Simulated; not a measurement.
System: rocksalt LiCl, space group Fm-3m, 2 atoms in the primitive cell, relaxed with r2SCAN; cubic a = 5.112 Å. Starting point: PBE, built-in PAW set, no spin polarisation, no spin-orbit coupling, 6×6×6 k mesh, 420 eV cutoff, fixed occupations. Many-body step: G0W0 with empty bands 99, screening cutoff 120 eV and frequency treatment contour deformation.

In PBE the smallest gap over these k points is 6.39 eV, with direct gaps of 6.39 eV at Γ, 7.01 eV at L and 8.97 eV at X.

What does G0W0 give?

Answer. Over the k points that were corrected, the smallest gap goes from 6.39 eV in PBE (direct at Γ) to 8.81 eV in G0W0 (direct at Γ), a change of +2.42 eV (+38 %). Counted from the valence top, the lowest empty level moves by +2.42 eV at Γ, +2.48 eV at L and +2.64 eV at X; over the 12 points that were corrected the shifts run from +2.42 to +2.68 eV: a spread of 0.26 eV on a mean of 2.56 eV, so one scissor shift describes this level only roughly. Only two empty levels a point were corrected, so a higher one could drop under them. The top filled level also moves against the valence top, by −0.16 eV at X. Down to 1.8 eV under the top, the filled levels drop by about 0.14 eV more for each eV of depth, so the valence band is stretched by about 14 %.

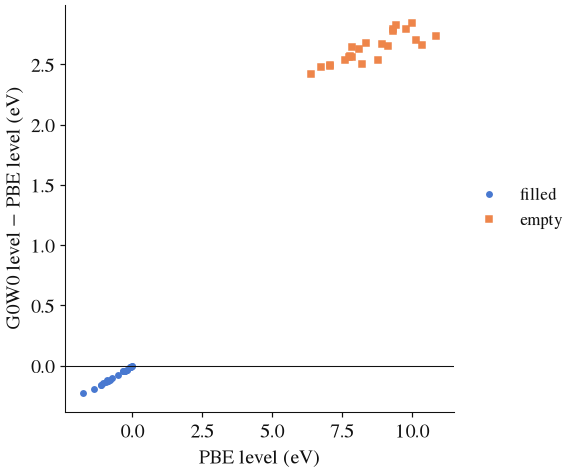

Change of each level from PBE to G0W0 against its PBE energy, both sets counted from their own valence top. Levels over 8 eV under the top or 5 eV above the conduction bottom aren't drawn.

```
k point  PBE direct gap (eV)  G0W0 direct gap (eV)
      Γ                 6.39                  8.81
      L                 7.01                  9.54
      X                 8.97                 11.78
```

Bands, cutoffs and mesh are finite, so these values aren't at the basis limit.

Timing: the run behind this (2 atoms in its input) needed 24 s of wall time on 2 threads of Arm Neoverse V1, with a peak memory of 0.31 GiB. Launch command: `dft run input.yaml --threads 2 --pin off --max-ram 2211MiB --backend cpu --events-out ev --progress --plain --runs-dir out`. The host was shared with other jobs. The program was a development build.
